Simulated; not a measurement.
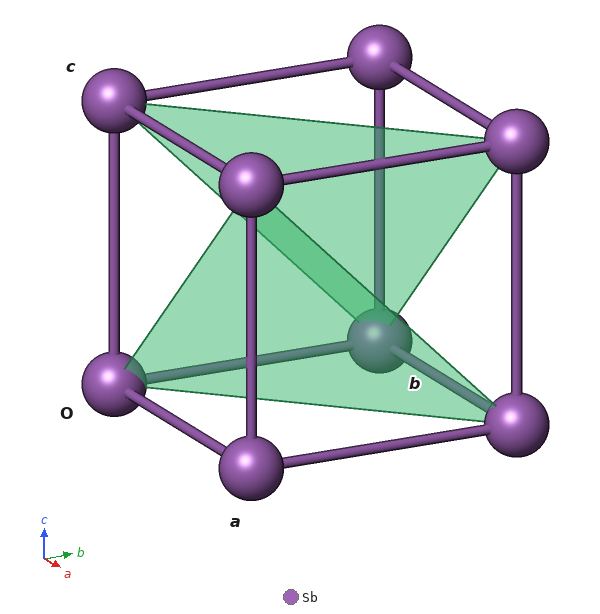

For Sb, the input geometry of an electronic-structure calculation (not necessarily at equilibrium); the starting structure was generated, so it need not be a known form of this composition: every member of one family of equally spaced planes, hx + ky + lz = a whole number, that cuts the unit cell is shaded (one member passes through the origin O). Geometry calculated from the standardised cell; symmetry tolerance 0.002 Å.

a = 3.130 Å, b = 3.130 Å, c = 3.130 Å, α = 90.00°, β = 90.00°, γ = 90.00°.

Which (hkl) family is drawn?

Answer. (1 −1 −1); the opposite sign names the same planes. The member next to the origin meets the axes a at 1, b at −1, c at −1.

What is the spacing?

Answer. d = 1.807 Å.

Which atoms of the cell lie in these planes (within 0.03 Å)?

Answer. The Sb atom.

Cost: the calculation behind this needed 4.2 s of wall time on 2 threads of AMD EPYC 7571. The host was shared, and the program was a development build.
